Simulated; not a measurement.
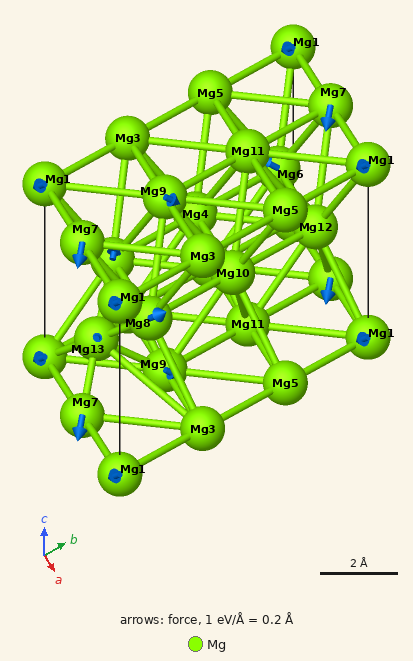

Starting geometry of a defect cell of composition Mg with the computed forces as blue arrows. The picture is a ball-and-stick view of the cell of the calculation, seen from a free direction.

It is an interstitial Mg in hcp Mg. The run was meant to prepare an end point of a later path (interstitial hop) calculation, from a guessed geometry; whether the relaxed structure still is that end point isn't judged here.

Computed with an electronic-structure code, DFT PBEsol, scalar-relativistic, plane waves, PAW. Settings: plane-wave cutoff 420 eV; k-point mesh 3 × 2 × 3; occupations fermi dirac; smearing width 0.1 eV; no spin polarisation; atoms relaxed in a fixed cell; force threshold 0.03 eV/Å; at most 60 steps.

Q: Is this structure relaxed? If not, where do the atoms go?

A: It isn't relaxed: the largest force vector, on a Mg atom, is 3.77 eV/Å. The final displacements follow the starting forces only in part (cosine between the two patterns 0.42). After 8 accepted moves (9 points after the start) the energy has fallen by 3.872 eV per cell of the calculation. The largest force component goes from 2.9 to 0.016 eV/Å. 1 step only repeated the SCF at the same geometry. The atom that moves furthest is a Mg atom (1.17 Å along [3 2 3]). The cell doesn't change. Among the contacts that change: Mg–Mg 4.531 → 3.237 Å, Mg–Mg 4.275 → 3.172 Å, Mg–Mg 3.836 → 2.918 Å, Mg–Mg 4.531 → 3.677 Å. Bond angles that change, for instance: Mg–Mg–Mg 176.0° → 124.1°, Mg–Mg–Mg 92.6° → 136.6°, Mg–Mg–Mg 176.7° → 133.5°. The run took 61 s on 2 threads of Arm Neoverse V1 (shared host), peak memory 0.57 GiB.

Limits of the set-up: the k-point mesh may be coarse for a cell with partly filled bands; the periodic images lie only 5.2 Å apart, so the values are limited by the cell's size.
